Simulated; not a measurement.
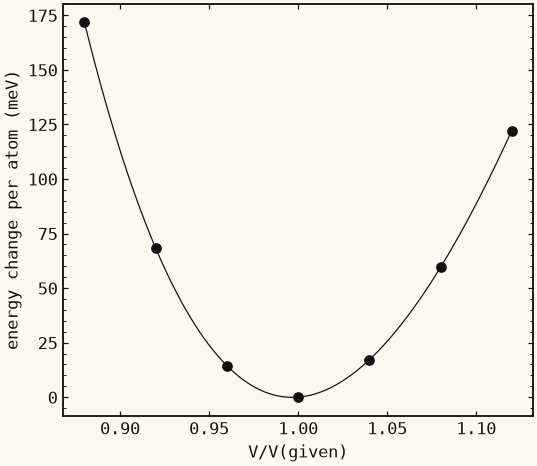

The plot gives the computed energy change per atom against V/V(given).

Computed with an electronic-structure code: plane-wave DFT, scalar-relativistic PAW made under PBE with cores redone for the functional, no dispersion; the given relaxed cell is scaled uniformly, energy at zero smearing counts from the unscaled cell, pressure at the given Fermi-Dirac smearing is positive in compression. Level: LDA, no spin polarisation.

Question: For which of these solids was it computed?
A. Pb, Im-3m (No. 229), 29.0 Å³/atom
B. Rh, Fm-3m (No. 225), 13.2 Å³/atom
C. Fe, Im-3m (No. 229), 9.8 Å³/atom

Answer: C, Fe: energy change per atom from 0 meV to 172 meV, V0 9.806 Å³/atom, B0 325 GPa. The others give: Pb, energy change per atom from 0.00 meV to 84.36 meV, V0 28.9 Å³/atom, B0 51.9 GPa; Rh, energy change per atom from 0 meV to 238 meV, V0 13.22 Å³/atom, B0 318 GPa.

For Fe, limits of the calculation: held non-magnetic: a magnetic state may lie lower.

Run times: 21 timed runs behind this took 0.64 to 1.1 s of wall time each (median 0.78 s), on 2 to 4 threads (processor not recorded). The program was a development build.
